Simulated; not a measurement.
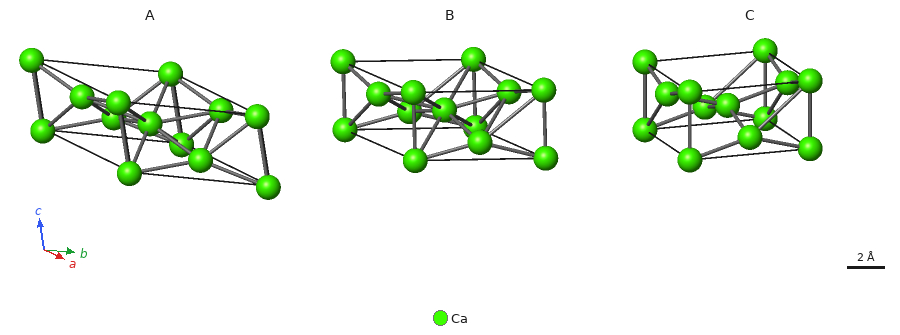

3 geometries from one relaxation of a crystal of Ca (a generated structure, set up in I4_1/amd), in shuffled order. Style: ball-and-stick. Shown: the conventional cell (2 times the calculation's cell), slightly off an axis. Lengths and directions refer to the drawn axes.

Phase: beta-Sn type.

Method: DFT, r2SCAN, plane waves (500 eV) with PAW, scalar-relativistic. (plane-wave cutoff 500 eV; k-point mesh 10 × 10 × 7; occupations fermi dirac; smearing width 0.1 eV; no spin polarisation; cell and atoms relaxed; force threshold 0.01 eV/Å; at most 60 steps)

> Put them in the order of the run, from the start to the converged end.

C, B, A. They are steps 0, 9, 22, at +257 meV per atom, +90.3 meV per atom relative to the last. The energy falls by 257 meV per atom in 19 accepted moves (22 points after the start). The pressure goes from −0.77 to −0.01 GPa. The line search rejected the trial step at point 14 of the run, counted from 0. At 2 points the geometry stayed and the basis and grid were re-selected for the new cell (energy shift of 7.5 meV per atom at most each time). The largest moves relative to the cell, 0.29 Å, are those of Ca atoms. The volume changes by −5.1 %, with a = b 6.949 → 7.576 Å (+9.0 %), c 3.794 → 3.940 Å (+3.8 %), α 90.0° → 105.0°, β 90.0° → 105.0°, γ 90.0° → 53.5°. Among the contacts that change: Ca–Ca 5.268 → 3.936 Å, Ca–Ca 4.491 → 3.956 Å, Ca–Ca 3.602 → 3.958 Å, Ca–Ca 3.794 → 3.940 Å. Bond angles that change, for instance: Ca–Ca–Ca 94.0° → 146.8°, Ca–Ca–Ca 94.0° → 59.7°, Ca–Ca–Ca 94.0° → 109.8°. The space group (tolerance 0.01 Å) goes from I4_1/amd (No. 141) to P6_3/mmc (No. 194).

Time and hardware: the r2SCAN relaxation behind this (2 atoms in its input) took 14 min on one thread of Intel Xeon Platinum 8259CL (Skylake/Cascade Lake). Command: `dft run input.yaml --threads 1 --pin off --max-ram 3584MiB --backend cpu --events-out ev --progress --plain --runs-dir out`. The host was shared with other jobs. The program was a development build.
